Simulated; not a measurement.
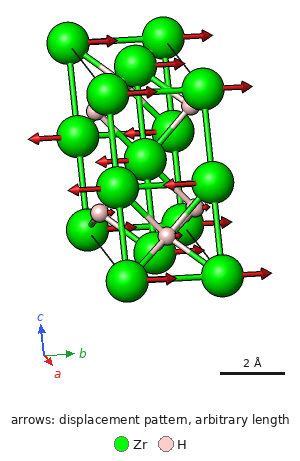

The lowest optical mode of crystalline ZrH (a generated structure), space group C2/m (No. 12), at the zone centre. The red arrows are the displacements of the atoms (eigenvector over the root of the mass), of arbitrary overall length and sign. The picture is a ball-and-stick view of the conventional cell (2 times the calculation's cell), seen slightly off an axis. Lengths and directions refer to the drawn axes.

The calculation used an electronic-structure code, DFT PBE, scalar-relativistic, plane waves, PAW.

Input
```yaml
crystal:
  lattice:
    - [3.067199633, -1.521601031, -0.003954507]
    - [3.067199633, 1.521601031, -0.003954507]
    - [-2.9880182337, 0.0, 5.2582372531]
  atoms:
    - { symbol: Zr, position: [0.0, 0.0, 0.5] }
    - { symbol: Zr, position: [0.0, 0.0, 0.0] }
    - { symbol: H, position: [0.5938386694, 0.5938386694, 0.7989770052] }
    - { symbol: H, position: [0.4061613306, 0.4061613306, 0.2010229948] }
basis:
  ecutwfc: 420
kpoints:
  mp_grid: { grid: [18, 18, 10] }
hamiltonian:
  xc: pbe
scf:
  occupations: { method: fermi_dirac, width: 0.15 }
output:
  eigenvalues: true
phonons:
  method: dfpt
  eigenvectors: true
```

Command:
```bash
dft run input.yaml --threads 1 --pin off --max-ram 2560MiB --backend cpu --events-out ev --progress --plain --runs-dir out
```

The frequencies depend somewhat on the k-mesh and the smearing.

**Is this crystal at a minimum with respect to the drawn distortion?**

Yes: this softest mode has a real frequency, and so have all others here. That speaks for this wave vector alone: the rest of the zone wasn't checked in this run. This is the A_u mode at 116 cm⁻¹, the lowest optical level, infrared-active by symmetry. The Zr (2c) sublattice moves against the Zr (2a) and H sublattices, along b. The crystal is a metal, so free carriers screen the infrared response.

Time and hardware: the PBE phonon run behind this needed 17 min of wall time on one thread of Arm Neoverse V2, with a peak memory of 1.9 GiB. The host was shared with other jobs. The program was a development build.
